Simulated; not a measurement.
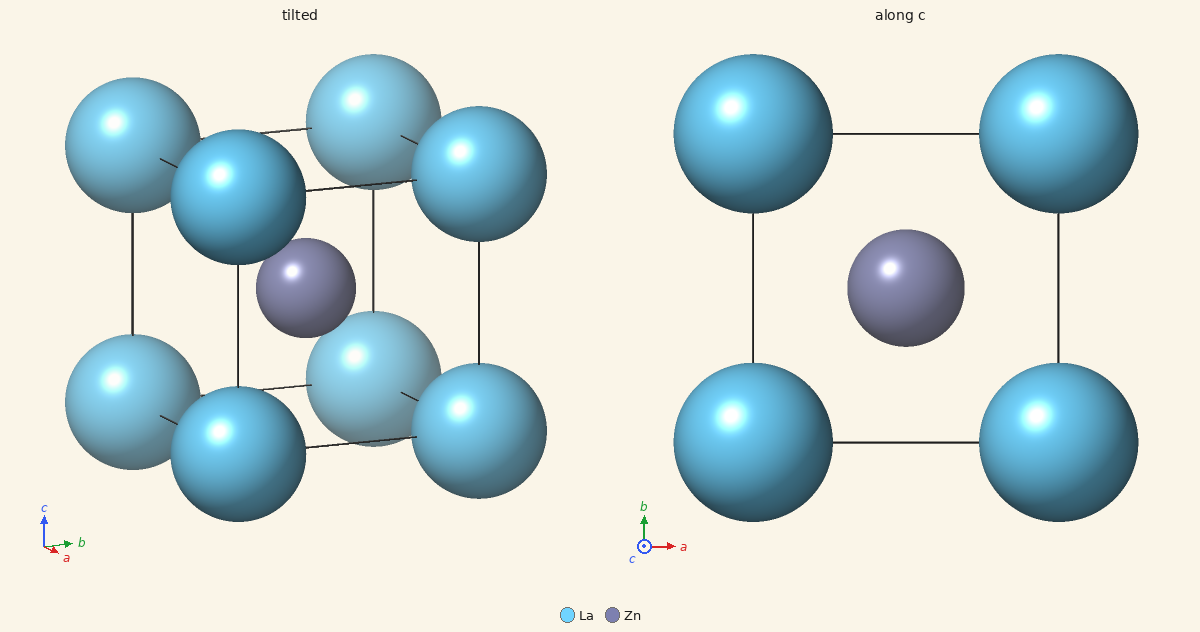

The figure gives a spheres-only picture of the atoms, viewed slightly off an axis and along the c axis. The parallelepiped is the unit cell.

Edges and angles: a = 3.725 Å, b = 3.762 Å, c = 3.762 Å, α = 90.00°, β = 90.00°, γ = 90.00°.

Q: What is the chemical formula?

A: LaZn. The cell holds 1 La, 1 Zn, counting shared atoms by their share.

Q: If the small displacements are ignored, what structure is it?

A: Strictly the space group is P4/mmm (No. 123, within 0.01 Å). It is a distorted form of a primitive cubic structure, space group Pm-3m (No. 221) within 0.25 Å: caesium chloride (CsCl, B2) type.

Source of the structure: a structure type known for this compound. The cell was then strained or its atoms displaced on purpose. It went into a calculation with the program.

Timing: the PBE single point behind this (2 atoms in its input) took 3.5 s (wall time) on 2 threads of Arm Neoverse V1, with a peak memory of 0.4 GiB. The host was shared, so the time is rough. The program was a development build.
